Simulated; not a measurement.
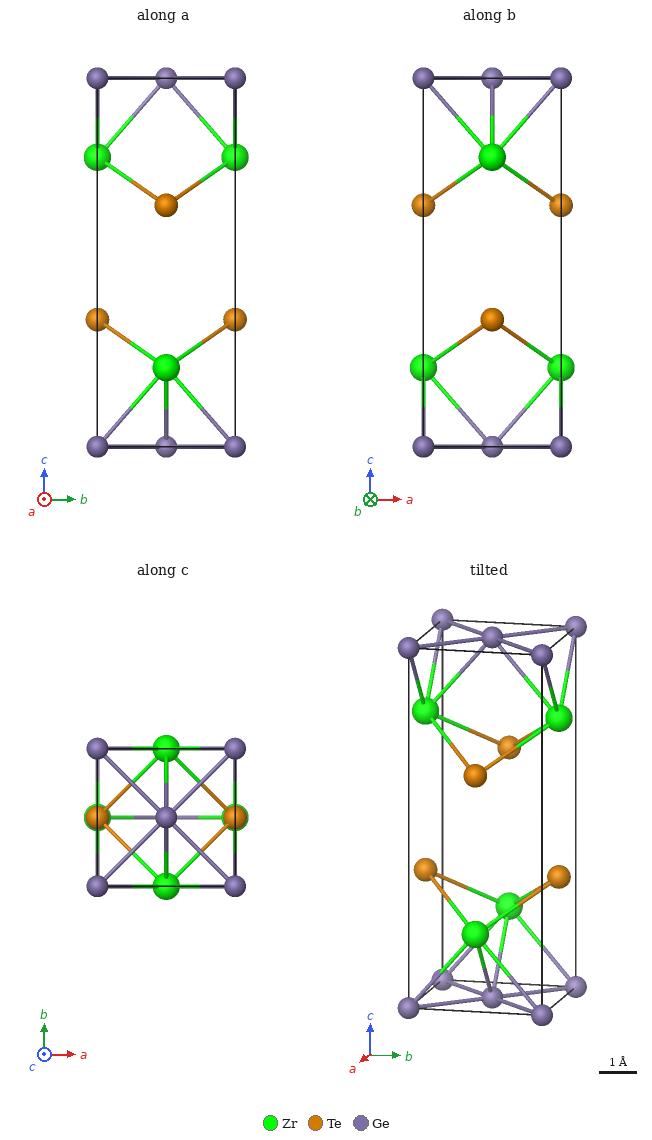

Ball-and-stick representation of a periodic structure, projected along the a axis, along the b axis, along the c axis and slightly off an axis. One conventional unit cell is framed, with atoms on its boundary repeated.

Lattice parameters: a = 3.764 Å, b = 3.764 Å, c = 10.079 Å, α = 90.00°, β = 90.00°, γ = 90.00°.

**Give the structure in the form of a table of Wyckoff sites, with free fractional coordinates to two decimals.**

Space group P4/nmm:1 (No. 129).
```csv
atom,site,x,y,z
Zr,2c,0.00,0.50,0.21
Te,2c,0.00,0.50,0.66
Ge,2a,0.00,0.00,0.00
```

The structure comes from a generated cell, made by putting these elements into a known structure type (the compound may or may not exist in this form). This is the structure after a relaxation with the program, DFT, PAW plane waves, r2SCAN.

Timing: the run behind this (6 atoms in its input) took 6.9 min of wall time on 2 threads of Arm Neoverse V1. The host was shared, so the time is rough. The program was a development build.
